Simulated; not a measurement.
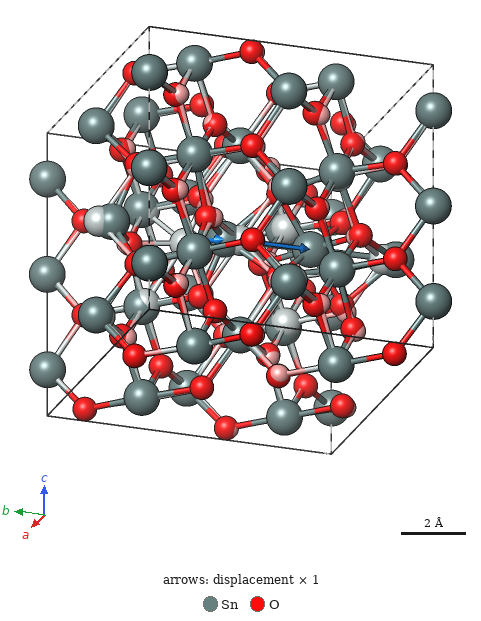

This is a relaxation of a defect cell of composition Sn25O48 (cell charge +4). The starting structure is drawn faded, the final one solid; blue arrows show the displacements, at their true length.

Style: ball-and-stick. Shown: the cell of the calculation (origin shifted), from a free direction.

Method: DFT, PBEsol, PAW, plane waves. Set-up: plane-wave cutoff 420 eV; k-point mesh 1 × 1 × 1; mesh shifted by (0.25, 0.25, 0.25); no spin polarisation; atoms relaxed in a fixed cell; force threshold 0.03 eV/Å; at most 80 steps.

Question: Describe the change and its energy.

Answer: After 18 geometry steps the energy has fallen by 29.624 eV per cell of the calculation. Largest force component: 31 eV/Å at the start, 0.016 eV/Å at the end. The largest move is that of a Sn atom, 2.36 Å along −b. Largest moves by element: Sn 2.36 Å, O 0.29 Å. The cell doesn't change. Near-neighbour distances that change, for instance: O–Sn 2.029 → 4.264 Å, O–Sn 4.288 → 2.106 Å, Sn–Sn 4.797 → 2.839 Å, O–Sn 2.056 → 3.891 Å. New near contacts form, among them: O–Sn (2.84 → 1.96 Å), O–Sn (3.67 → 1.98 Å), O–Sn (4.29 → 2.11 Å). Near contacts open, among them: O–Sn (1.94 → 3.01 Å), O–Sn (1.96 → 3.29 Å), O–Sn (2.03 → 4.26 Å), O–Sn (2.06 → 3.89 Å). Bond angles that change, for instance: Sn–O–Sn 166.3° → 108.3°, Sn–O–Sn 65.1° → 118.4°, Sn–O–Sn 159.4° → 108.3°. The run took 14 s on 1 × NVIDIA GB200 with 8 threads of Arm Neoverse-V2, peak memory 1.9 GiB.

Limits of the set-up: the cell is charged, on a uniform background, and energies carry no finite-size correction.
